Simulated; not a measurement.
**Geometry relaxation, with input and output: Cs**

The run: geometry relaxation of Cs (P6₃/mmc, 2 atoms in the cell). Method and program: DFT, PBEsol, dispersion d3bjatm, plane waves, PAW.

The structure was built on a prototype by a generator; it need not be a known phase. The run did not end well. Figures and captions count atoms from 1; the log counts them from 0 in places.

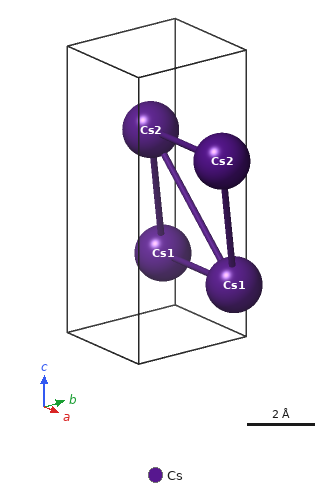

Figure 1. The starting structure (ball-and-stick view of the cell of the calculation, repeated 2 × 1 × 1, seen slightly off an axis; atoms are numbered from 1 in the order of the input). An atom can appear more than once, as a periodic image.

### Input
```yaml
crystal:
  lattice:
    - [5.3998380542, 0.0, 0.0]
    - [-2.6999190271, 4.6763969313, 0.0]
    - [0.0, 0.0, 8.7477376479]
  atoms:
    - { symbol: Cs, position: [0.3333333333, 0.6666666667, 0.25] }
    - { symbol: Cs, position: [0.6666666667, 0.3333333333, 0.75] }
  symmetry: { detect: false }
kpoints:
  mp_grid: { grid: [8, 8, 5] }
scf:
  occupations: { method: fermi_dirac, width: 0.08 }
hamiltonian:
  xc: pbesol
  pseudopotentials: { kind: paw }
  dispersion: d3bjatm
output:
  forces: true
  stress: true
relax:
  f_tol: 0.005
  max_steps: 40
  cell: {}
```

Hardware: 1 thread of Arm Neoverse V1, 24 GiB of memory available, shared host.

Launch command:
```bash
dft run input.yaml --threads 1 --pin off --max-ram 2048MiB --backend cpu --events-out ev --progress --plain --runs-dir out
```

### The program's output
```
the start keeps a symmetry that the run doesn't impose, so 2 atoms are moved at random by 1.00e-2 Å, to let the relaxation leave a saddle point. relax.escape_saddle: false keeps them in place
Engine: dft, aarch64-unknown-linux-gnu
Pseudopotentials: kind: paw
Pseudopotential: Cs, paw, valence charge 9, recommended cutoff 420 eV (normal), Cs.paw
Functional definition: PBEsol
  exchange = pbesol_x
  correlation = pbesol_c
Crystal: 2 atoms, lattice volume = 220.896 Å³
Basis set: ecut = 420 eV, 4259 PW (Γ), exchange–correlation on 80×80×120 points (8 copies of the dense FFT grid, shifted against one another)
Bands: 13, of which v1, the nominal top of the filled ones, is band 9 counted from 1 (8 counted from 0)
Symmetry: 1 space group operations
k-points: 162 of 320 (time reversal used)
Non-local potential: Cs, projectors of the file, l = 0: 3, l = 1: 2, l = 2: 2, l = 3: 2
PAW form: soft (Blöchl's): semilocal exchange-correlation on the pseudo side does not see the compensation charge
PAW frozen core: Cs, regenerated for the run's functional, and the local potential with it (the file was generated under x = pbe(κ = 0.804, μ = 0.2195149727645171), c = pbe(β = 0.06672455060314922))
PAW one-centre angular grid: Cs, 194 points (default); XC on 64 Gauss nodes
Initial density: superposition of atomic densities (neutral atoms: chi_scale 0, normalization atom), corrected by the library's trained network
Initial wavefunctions: pseudopotential atomic-orbital guess
Functional: x = pbesol(κ = 0.804, μ = 0.12345679012345678), c = pbesol(β = 0.046)
SCF iter   1: F=—  HF=-11171.845495 eV  |F-HF|=—  |Δ(HF+E_count)|=         —  Δρ=4.59e-4  dr2=4.01e-4  ethr=1.77e-3  ⟨swp⟩=6.6  Hψ=14072  notcnv=0
preconditioner: auto → Kerker (q_TF=auto, 1.796 Å⁻¹)  [metal: Δε(μ)=0.026 eV  Ē_g=1.699 eV  σ=0.080 eV  W_gap=0.08  n_scr=22 (ndim 8)  ℏωp=3.5 eV  f_vac=0.000  D(μ)=2.80/eV (n_scr^D=10)]
SCF iter   2: F=—  HF=-11171.845923 eV  |F-HF|=—  |Δ(HF+E_count)|=   4.27e-4  Δρ=3.04e-4  dr2=1.90e-4  ethr=2.23e-6  ⟨swp⟩=2.8  Hψ=5129  notcnv=0
SCF iter   3: F=—  HF=-11171.846083 eV  |F-HF|=—  |Δ(HF+E_count)|=   1.61e-4  Δρ=9.28e-5  dr2=4.19e-5  ethr=1.05e-6  ⟨swp⟩=2.2  Hψ=3602  notcnv=0
SCF iter   4: F=—  HF=-11171.846107 eV  |F-HF|=—  |Δ(HF+E_count)|=   2.36e-5  Δρ=4.07e-5  dr2=1.61e-5  ethr=2.33e-7  ⟨swp⟩=1.0  Hψ=2106  notcnv=0
SCF iter   5: F=—  HF=-11171.846108 eV  |F-HF|=—  |Δ(HF+E_count)|=   1.16e-6  Δρ=9.40e-6  dr2=2.94e-7  ethr=8.93e-8  ⟨swp⟩=2.0  Hψ=3589  notcnv=0
SCF iter   6: F=-11171.846108 eV  HF=-11171.846108 eV  |F-HF|=1.21e-8  |Δ(HF+E_count)|=   2.50e-7  Δρ=1.67e-6  dr2=8.61e-9  ethr=5.56e-10  ⟨swp⟩=4.1  Hψ=7338  notcnv=0
SCF 1 converged in 6 iterations: F = -11171.846108 eV  dr2 = 8.61e-9
  greatest PAW one-centre occupation: 0.931 electrons in one spin orbital (limit 2), on the Cs atom at site 1 (counted from 0), in its partial waves of l = 0
relax step   1: F+E_penalty+E_count = -11171.84610838 eV  Δ(F+E_penalty+E_count) = +0.000e0 eV  max|allowed force component| = 2.118e-3 eV/Å  Δτ_max = 0.0000 Å  P = -0.188 GPa  Ω = 220.896 Å³  (6 SCF iters, dr2 threshold 1.00e-7 eV, accepted)
Crystal: 2 atoms, lattice volume = 219.319 Å³
Basis set: ecut = 420 eV, 4247 PW (Γ), exchange–correlation on 80×80×120 points (8 copies of the dense FFT grid, shifted against one another)
Initial density: handed on by an earlier stage of this run
Initial wavefunctions: those handed on with the density
iter 1 solved again at ethr=6.84e-8 eV; its pass at ethr=3.10e-3 eV (dr2=1.23e-5 eV) is discarded
SCF iter   1: F=—  HF=-11171.847906 eV  |F-HF|=—  |Δ(HF+E_count)|=         —  Δρ=2.16e-5  dr2=2.61e-6  ethr=6.84e-8  ⟨swp⟩=3.0  Hψ=18516  notcnv=0
preconditioner: auto → Kerker (q_TF=auto, 1.799 Å⁻¹)  [metal: Δε(μ)=0.025 eV  Ē_g=1.702 eV  σ=0.080 eV  W_gap=0.08  n_scr=22 (ndim 8)  ℏωp=3.5 eV  f_vac=0.000  D(μ)=2.81/eV (n_scr^D=10)]
SCF iter   2: F=—  HF=-11171.847906 eV  |F-HF|=—  |Δ(HF+E_count)|=   2.42e-7  Δρ=1.37e-5  dr2=1.23e-6  ethr=1.45e-8  ⟨swp⟩=1.0  Hψ=2106  notcnv=0
SCF iter   3: F=-11171.847905 eV  HF=-11171.847905 eV  |F-HF|=1.86e-9  |Δ(HF+E_count)|=   8.85e-7  Δρ=3.81e-6  dr2=6.34e-8  ethr=5.24e-10  ⟨swp⟩=3.9  Hψ=9626  notcnv=0
SCF 2 converged in 3 iterations: F = -11171.847905 eV  dr2 = 6.34e-8
relax step   2: F+E_penalty+E_count = -11171.84790478 eV  Δ(F+E_penalty+E_count) = -1.796e-3 eV  max|allowed force component| = 1.886e-3 eV/Å  Δτ_max = 0.0006 Å  P = -0.176 GPa  Ω = 219.319 Å³  energy of the carried Pulay correction = +1.965e-6 eV  (3 SCF iters, dr2 threshold 9.43e-8 eV, accepted)
Crystal: 2 atoms, lattice volume = 197.818 Å³
Basis set: ecut = 420 eV, 3875 PW (Γ), exchange–correlation on 80×80×120 points (8 copies of the dense FFT grid, shifted against one another)
iter 1 solved again at ethr=2.94e-6 eV; its pass at ethr=3.10e-3 eV (dr2=5.30e-4 eV) is discarded
SCF iter   1: F=—  HF=-11171.859475 eV  |F-HF|=—  |Δ(HF+E_count)|=         —  Δρ=3.67e-4  dr2=7.12e-4  ethr=2.94e-6  ⟨swp⟩=3.0  Hψ=20292  notcnv=0
preconditioner: auto → Kerker (q_TF=auto, 1.830 Å⁻¹)  [metal: Δε(μ)=0.061 eV  Ē_g=1.728 eV  σ=0.080 eV  W_gap=0.19  n_scr=22 (ndim 8)  ℏωp=3.7 eV  f_vac=0.000  D(μ)=2.92/eV (n_scr^D=22)]
SCF iter   2: F=—  HF=-11171.859231 eV  |F-HF|=—  |Δ(HF+E_count)|=   2.44e-4  Δρ=2.32e-4  dr2=3.28e-4  ethr=2.94e-6  ⟨swp⟩=1.2  Hψ=2427  notcnv=0
SCF iter   3: F=—  HF=-11171.859070 eV  |F-HF|=—  |Δ(HF+E_count)|=   1.60e-4  Δρ=6.67e-5  dr2=1.48e-5  ethr=1.82e-6  ⟨swp⟩=2.6  Hψ=3398  notcnv=0
SCF iter   4: F=—  HF=-11171.859094 eV  |F-HF|=—  |Δ(HF+E_count)|=   2.40e-5  Δρ=1.52e-5  dr2=8.10e-7  ethr=8.22e-8  ⟨swp⟩=2.3  Hψ=3646  notcnv=0
SCF iter   5: F=—  HF=-11171.859095 eV  |F-HF|=—  |Δ(HF+E_count)|=   2.99e-7  Δρ=5.11e-6  dr2=1.11e-7  ethr=4.50e-9  ⟨swp⟩=2.6  Hψ=3547  notcnv=0
SCF iter   6: F=-11171.859095 eV  HF=-11171.859095 eV  |F-HF|=5.58e-9  |Δ(HF+E_count)|=   4.65e-8  Δρ=1.51e-6  dr2=1.41e-8  ethr=4.62e-10  ⟨swp⟩=4.4  Hψ=7282  notcnv=0
SCF 3 converged in 6 iterations: F = -11171.859095 eV  dr2 = 1.41e-8
  greatest PAW one-centre occupation: 0.931 electrons in one spin orbital (limit 2), on the Cs atom at site 0 (counted from 0), in its partial waves of l = 0
relax step   3: F+E_penalty+E_count = -11171.85909464 eV  Δ(F+E_penalty+E_count) = -1.119e-2 eV  max|allowed force component| = 1.158e-3 eV/Å  Δτ_max = 0.0068 Å  P = +0.024 GPa  Ω = 197.818 Å³  energy of the carried Pulay correction = +3.024e-5 eV  (6 SCF iters, dr2 threshold 8.31e-8 eV, accepted)
Crystal: 2 atoms, lattice volume = 200.209 Å³
Basis set: ecut = 420 eV, 3927 PW (Γ), exchange–correlation on 80×80×120 points (8 copies of the dense FFT grid, shifted against one another)
iter 1 solved again at ethr=1.72e-7 eV; its pass at ethr=3.10e-3 eV (dr2=3.09e-5 eV) is discarded
SCF iter   1: F=—  HF=-11171.859244 eV  |F-HF|=—  |Δ(HF+E_count)|=         —  Δρ=4.87e-5  dr2=1.31e-5  ethr=1.72e-7  ⟨swp⟩=3.0  Hψ=18261  notcnv=0
preconditioner: auto → Kerker (q_TF=auto, 1.826 Å⁻¹)  [metal: Δε(μ)=0.065 eV  Ē_g=1.723 eV  σ=0.080 eV  W_gap=0.20  n_scr=22 (ndim 8)  ℏωp=3.7 eV  f_vac=0.000  D(μ)=2.90/eV (n_scr^D=22)]
SCF iter   2: F=—  HF=-11171.859238 eV  |F-HF|=—  |Δ(HF+E_count)|=   6.19e-6  Δρ=3.12e-5  dr2=6.15e-6  ethr=7.27e-8  ⟨swp⟩=1.0  Hψ=2106  notcnv=0
SCF iter   3: F=—  HF=-11171.859234 eV  |F-HF|=—  |Δ(HF+E_count)|=   3.19e-6  Δρ=1.01e-5  dr2=2.83e-7  ethr=3.42e-8  ⟨swp⟩=2.8  Hψ=3508  notcnv=0
SCF iter   4: F=—  HF=-11171.859256 eV  |F-HF|=—  |Δ(HF+E_count)|=   2.17e-5  Δρ=3.31e-6  dr2=2.50e-8  ethr=1.57e-9  ⟨swp⟩=2.2  Hψ=3635  notcnv=0
SCF iter   5: F=—  HF=-11171.859256 eV  |F-HF|=—  |Δ(HF+E_count)|=  9.00e-10  Δρ=7.70e-7  dr2=2.41e-9  ethr=1.39e-10  ⟨swp⟩=2.7  Hψ=3445  notcnv=0
SCF iter   6: F=—  HF=-11171.859256 eV  |F-HF|=—  |Δ(HF+E_count)|=   1.39e-9  Δρ=1.85e-7  dr2=2.20e-10  ethr=1.34e-11  ⟨swp⟩=2.4  Hψ=3763  notcnv=0
SCF iter   7: F=-11171.859256 eV  HF=-11171.859256 eV  |F-HF|=7.28e-12  |Δ(HF+E_count)|=  9.28e-11  Δρ=5.09e-8  dr2=1.55e-11  ethr=1.00e-12  ⟨swp⟩=4.5  Hψ=9814  notcnv=0
SCF 4 converged in 7 iterations: F = -11171.859256 eV  dr2 = 1.55e-11
relax step   4: F+E_penalty+E_count = -11171.85925617 eV  Δ(F+E_penalty+E_count) = -1.615e-4 eV  max|allowed force component| = 1.530e-4 eV/Å  Δτ_max = 0.0015 Å  P = -0.002 GPa  Ω = 200.209 Å³  energy of the carried Pulay correction = +2.695e-5 eV  (7 SCF iters, accepted)
```

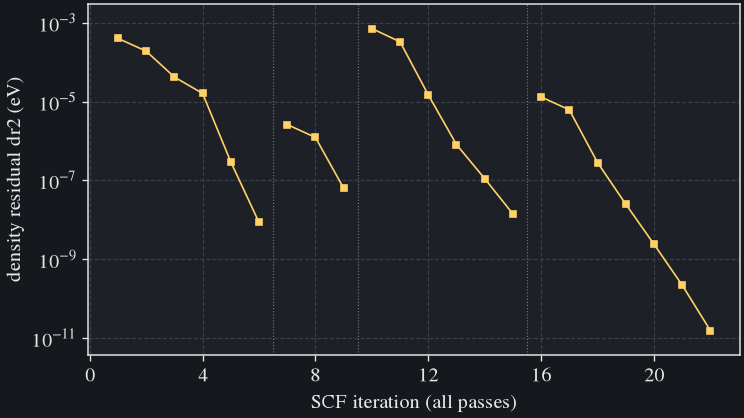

Figure 2. Convergence of the self-consistent field: density residual dr2 against the SCF iteration. The dotted lines part the SCF passes of the relaxation: geometry steps, rejected trials and re-solves on a re-selected basis. The passes take 6, 3, 6 and 7 iterations.

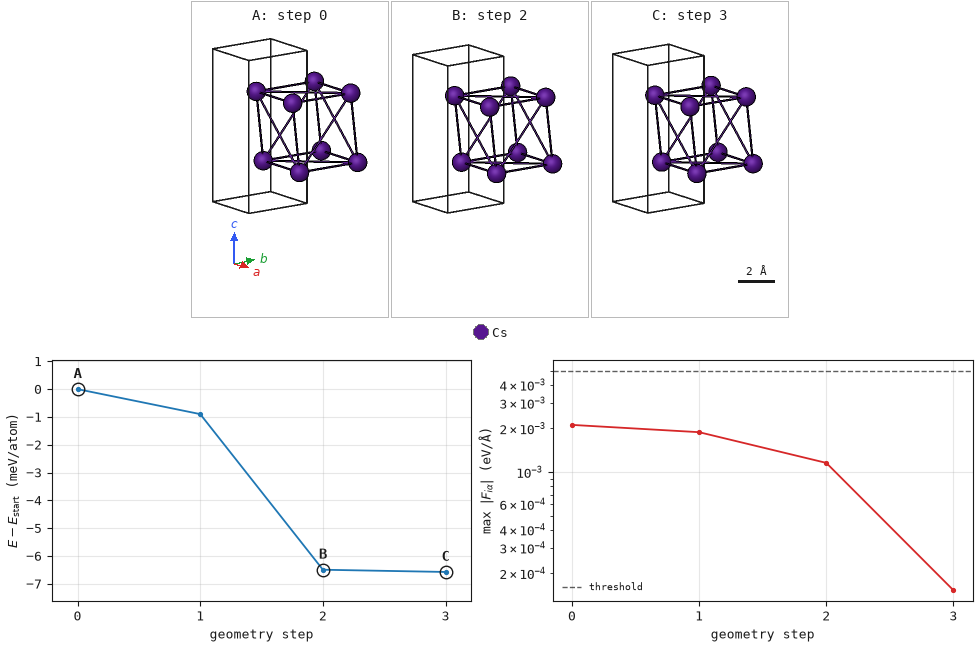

Figure 3. Frames of the relaxation (ball-and-stick view of the cell of the calculation, repeated 2 × 2 × 1, seen slightly off an axis) above the curves, on which the letters mark them (the first geometry is step 0 here and step 1 in the log).

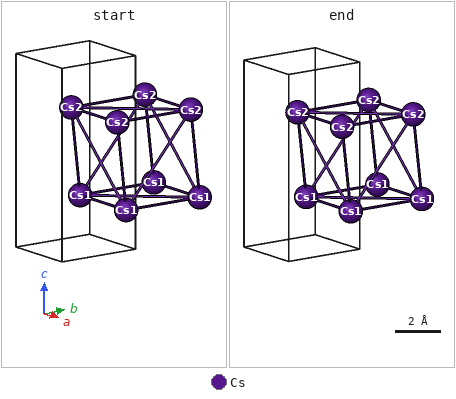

Figure 4. Before (left) and after (right) the relaxation, at one scale (ball-and-stick view of the cell of the calculation, repeated 2 × 2 × 1, seen slightly off an axis). The run was cut off at its time limit before the program reported convergence, but its last step already meets the force threshold: the largest component is 0.00015 eV/Å against 0.005 eV/Å. The pressure is within 0.01 GPa of its target. After 3 geometry steps the energy has fallen by 6.6 meV per atom. Largest force component: 0.0021 eV/Å at the start, 0.00015 eV/Å at the end. The pressure goes from −0.19 to 0.00 GPa. The largest moves relative to the cell, 0.006 Å, are those of Cs1 and Cs2. Cell: a 5.400 → 5.234 Å (−3.1 %), b 5.400 → 5.229 Å (−3.2 %), c 8.748 → 8.451 Å (−3.4 %). Volume −9.4 %. Distances before and after: Cs1–Cs2 5.387 → 5.197 Å, Cs1–Cs1 5.400 → 5.229 Å. The space group (tolerance 0.01 Å) goes from C2/m (No. 12) to Cmcm (No. 63). (Atoms are counted from 1 in the order of the input.)

```
Step cancelled. What follows is not a result of the run: it is the report of the last solve that finished, which converged after 7 SCF iterations.
Free energy (F): -11171.859256 eV
Harris-Foulkes:  -11171.859256 eV  (|F-HF|=7.28e-12)
Internal energy: -11171.801316 eV  (E = F + TS)
E sigma→0 (E₀):  -11171.830286 eV
Entropy (-TS):   -0.057940 eV (-28.970 meV/atom)
Fermi energy:    2.761898 eV
--- Per-component energies (eV) ---
  E_band       = -172.944445
  E_kinetic    = 282.337352
  E_local      = -737.279980  (includes V_loc(G=0)·N_el)
  E_nonlocal   = 62.679434
  E_hartree    = 255.993896
  E_xc         = -342.877794
  E_vxc        = -248.928486  (∫ρ·V_xc dr)
  E_paw        = -9967.195117  (= ΣΔE_a)
  E_vpaw       = -43.740563  (= ΣTr[D̂ρ^β])
  E_aug_tail   = -0.000003  (compensation charges beyond the density's cutoff)
  E_ewald      = -725.491622
  E_disp       = -0.255803  (pairwise vdW)
  E_core_change = 0.288320  (= ΣΔE_core)
  E_smearing   = -0.057940  (= −TS)
  E_closure    = 0.000000  (closes the sum)
  Σ components = -11171.859256   (vs F -11171.859256, Δ=0.00e0)
--- Forces (eV/Å), atoms counted from 1 ---
  atom   1  Cs     0.00000750     0.00015300     0.00010926
  atom   2  Cs    -0.00000750    -0.00015300    -0.00010926
  max |Σ_I F_I| component: 1.01e-9 eV/Å
--- Stress (GPa, compression-positive) ---
       -0.002304      -0.000003      -0.000000
       -0.000003      -0.002259      -0.000005
       -0.000000      -0.000005      -0.003099
  P = ⅓ Tr σ = -0.0026 GPa (-0.026 kbar)
--- Band table (eV; the first three rows and the last of 162) ---
  k-point 0: bands = ["-20.9976", "-20.9852", "-7.9095", "-7.7201", "-7.7194", "-7.6889", "-7.6889", "-7.6848", "0.9431", "2.6976", "3.7204", "5.2110", "5.2223"]
  k-point 1: bands = ["-20.9964", "-20.9864", "-7.8891", "-7.7171", "-7.7165", "-7.7074", "-7.6919", "-7.6918", "1.0660", "2.4332", "3.8897", "5.1190", "5.1765"]
  k-point 2: bands = ["-20.9933", "-20.9895", "-7.8346", "-7.7653", "-7.7093", "-7.7089", "-7.6997", "-7.6994", "1.4123", "1.9129", "4.2484", "4.6964", "5.1772"]
  k-point 161: bands = ["-20.9846", "-20.9833", "-7.9007", "-7.8876", "-7.7555", "-7.7504", "-7.7350", "-7.7343", "2.8116", "2.9430", "3.7402", "3.8467", "4.3893"]
End of that report.
Error: SIGTERM received: cancelled by the caller after 4 completed ionic steps
```

### Trajectory as extended XYZ (Å, eV, eV/Å), 4 frames, from step=1 to step=4
```
2
Lattice="5.3998 0.0000 0.0000 -2.6999 4.6764 0.0000 0.0000 0.0000 8.7477" Properties=species:S:1:pos:R:3:forces:R:3 step=1 energy=-11171.84611 pressure_GPa=-0.19
Cs    0.0009    3.1079    2.1849    0.0000   0.0009   0.0021
Cs    2.7018    1.5676    6.5651    0.0000  -0.0009  -0.0021
2
Lattice="5.3875 0.0000 0.0000 -2.6937 4.6653 0.0000 0.0000 0.0000 8.7258" Properties=species:S:1:pos:R:3:forces:R:3 step=2 energy=-11171.84791 pressure_GPa=-0.18
Cs    0.0009    3.1009    2.1798    0.0000   0.0008   0.0019
Cs    2.6956    1.5636    6.5482    0.0000  -0.0008  -0.0019
2
Lattice="5.2135 0.0002 0.0000 -2.6066 4.5089 0.0000 0.0000 0.0000 8.4149" Properties=species:S:1:pos:R:3:forces:R:3 step=3 energy=-11171.85909 pressure_GPa=0.02
Cs    0.0013    3.0023    2.1061    0.0000   0.0001  -0.0012
Cs    2.6083    1.5060    6.3110    0.0000  -0.0001   0.0012
2
Lattice="5.2335 0.0002 0.0000 -2.6166 4.5269 0.0000 0.0000 0.0000 8.4505" Properties=species:S:1:pos:R:3:forces:R:3 step=4 energy=-11171.85926 pressure_GPa=-0.00
Cs    0.0012    3.0138    2.1136    0.0000   0.0002   0.0001
Cs    2.6183    1.5124    6.3391    0.0000  -0.0002  -0.0001
```

### What the run reported

```json
{"quantity": "outcome", "value": "stopped at the time limit"}
{"quantity": "space group (tolerance 0.01 Å)", "value": "P6₃/mmc (194) → Cmcm (63)"}
{"quantity": "final cell", "value": "a = 5.234 Å, b = 5.229 Å, c = 8.451 Å, α = 90.00°, β = 90.00°, γ = 120.03°"}
{"quantity": "wall time", "value": "2.1 min"}
{"quantity": "peak memory", "value": "0.79 GiB"}
```

### What went wrong

Settings noted for this run: crystal.symmetry = {"detect": false}, hamiltonian.dispersion = "d3bjatm". The run was cut off by its time limit, so the output is incomplete. Notes on the run: cancelled by the caller after 4 completed ionic steps.
